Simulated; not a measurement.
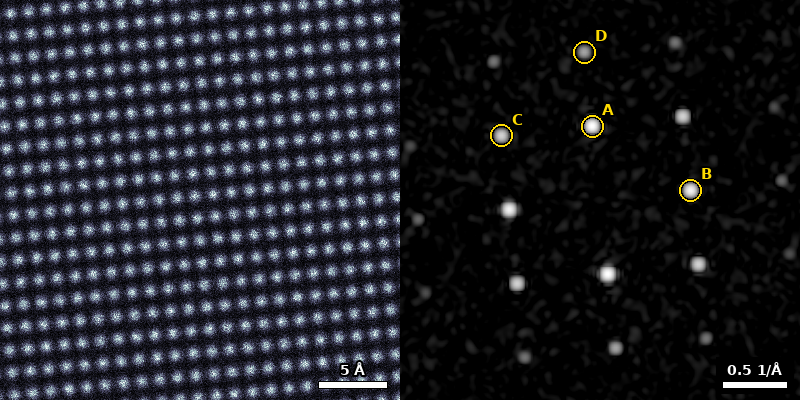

HAADF-like image of Cu (Pm-3m, No. 221) along [211]. Simulation: incoherent imaging, intensity Z^1.7 per atom, probe width 0.70 Å, thin sample. The probe carries 25 % of its weight in a tail 2.5 times as wide. Shot noise was added. Structure: the geometry relaxed with the program, DFT, r2SCAN, plane waves (500 eV) with PAW, scalar-relativistic; the starting structure was generated, so it need not be a known form of this composition.

The right panel is the modulus of the image's Fourier transform on a logarithmic scale.

a = 2.369 Å, b = 2.369 Å, c = 2.369 Å, α = 90.00°, β = 90.00°, γ = 90.00°

**Index the marked spots and give their plane spacings (the zone axis points at the viewer; indices equivalent by symmetry, or all signs reversed, are as good).**

A: (0 -1 1), d = 1.68 Å; B: (-1 1 1), d = 1.37 Å; C: (1 -2 0), d = 1.06 Å; D: (0 -2 2), d = 0.84 Å. A and B enclose 90°, and every spot obeys the zone law hu + kv + lw = 0 for [211].

Run time: the r2SCAN relaxation behind this took 21 s of wall time on one thread of Intel Xeon Platinum 8259CL (Skylake/Cascade Lake). Launch command: `dft run input.yaml --threads 1 --pin off --max-ram 3584MiB --backend cpu --events-out ev --progress --plain --runs-dir out`. The host was shared, and the program was a development build.
